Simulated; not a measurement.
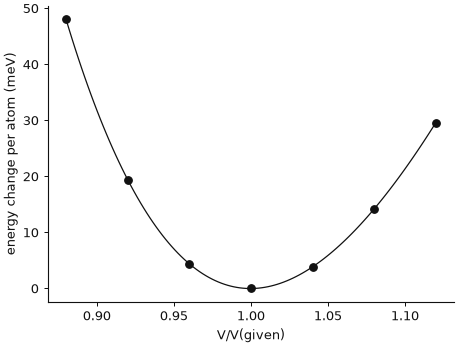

The figure shows the energy change per atom against V/V(given).

Computed with an electronic-structure code: plane-wave DFT, scalar-relativistic PAW made under PBE with cores redone for the functional, no dispersion; the given relaxed cell is scaled uniformly, energy at zero smearing counts from the unscaled cell, pressure at the given Fermi-Dirac smearing is positive in compression. Level: RPBE, no spin polarisation.

Question: For which of these solids was it computed?
A. B, Pm-3m (No. 221), 6.8 Å³/atom
B. Ga, P6_3/mmc (No. 194), 19.8 Å³/atom
C. Yb, P6_3/mmc (No. 194), 38.8 Å³/atom

Answer: B, Ga: energy change per atom from 0.00 meV to 48.07 meV, V0 19.83 Å³/atom, B0 41.7 GPa. The others give: Yb, energy change per atom from 0.00 meV to 29.74 meV, V0 38.67 Å³/atom, B0 15.2 GPa; B, energy change per atom from 0.00 meV to 88.02 meV, V0 6.81 Å³/atom, B0 227 GPa.

Run times: 21 timed runs behind this (RPBE equation of state) needed 0.6 to 5.5 s of wall time each (median 2.6 s), on 2 threads of Intel Xeon Platinum 8259CL (Skylake/Cascade Lake) or Intel Xeon Platinum 8488C (Sapphire Rapids), where recorded. Some shared hosts; development build.
